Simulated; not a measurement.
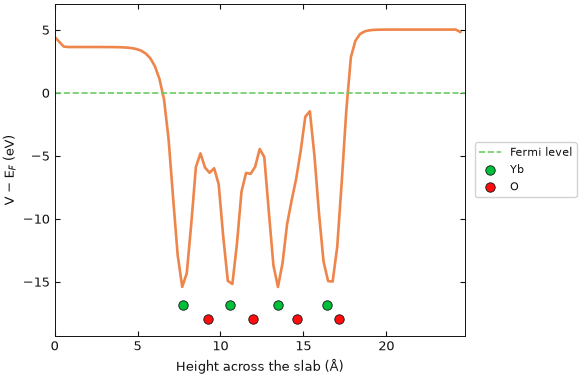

Plane-averaged electrostatic potential energy of an electron across the slab; circles at the bottom mark the heights of the atoms.

The input:

```
crystal:
  lattice:
    - [3.4070758723, 0.0, 0.0]
    - [-1.7035379362, 2.950614258, 0.0]
    - [0.0, 0.0, 24.7365303025]
  atoms:
    - { symbol: Yb, position: [0.3333333333, 0.6666666667, 0.3023470002] }
    - { symbol: O, position: [0.6666666667, 0.3333333333, 0.3621257051] }
    - { symbol: Yb, position: [0.0, 0.0, 0.417365042] }
    - { symbol: O, position: [0.3333333333, 0.6666666667, 0.4713345745] }
    - { symbol: Yb, position: [0.6666666667, 0.3333333333, 0.5330695663] }
    - { symbol: O, position: [0.0, 0.0, 0.5787741797] }
    - { symbol: Yb, position: [0.3333333333, 0.6666666667, 0.652906351] }
    - { symbol: O, position: [0.6666666667, 0.3333333333, 0.6820775813] }
basis:
  ecutwfc: 420
kpoints:
  mp_grid: { grid: [12, 12, 1] }
  band_path:
    path:
      - [0.5, 0, 0]
      - [0, 0, 0]
      - [0.3333333333333, 0.3333333333333, 0]
      - [0.5, 0, 0]
    npoints: 12
hamiltonian:
  xc: pbe
scf:
  occupations: { method: gaussian, width: 0.1 }
  n_extra_bands: 84
output:
  forces: true
  eigenvalues: true
  hubbard: { sites: [{ species: Yb, l: f }] }
  populations: true
  fatbands: true
  write_density: true
  write_potential: true
  elf: true
  volumetric_format: npy
magnetization:
  noncollinear: true
  spin_orbit: true
efield:
  axis: 3
  dipole_correction: true
  ramp_width: 0.04
```

Launched with:
```bash
dft run input.yaml --threads 2 --pin off --max-ram 5632MiB --backend cpu --events-out ev --progress --plain --runs-dir out
```

Question: Read off the work function of each face.

Answer: The work function is 5.03 eV at the right face and 3.64 eV at the left.

Question: How thick are slab and vacuum?

Answer: The outermost atoms are 9.4 Å apart, which leaves 15.3 Å of vacuum in a cell 24.7 Å high.

Question: Do the two faces differ, and what does that say about the slab's dipole?

Answer: The vacuum level is 1.38 eV higher at the right than at the left, so the slab carries a dipole along its normal; the ramp in the vacuum, at or near the edge of the plot, is the dipole correction that keeps each side flat.

The atoms aren't at rest in this cell (largest force 0.3 eV/Å), so the relaxed material can differ.

Cost: the PBE single point with spin-orbit coupling behind this (8 atoms in its input) took 12 min of wall time on 2 threads of Intel Xeon Platinum 8488C (Sapphire Rapids), with a peak memory of 3.3 GiB. The host was shared with other jobs. The program was a development build.
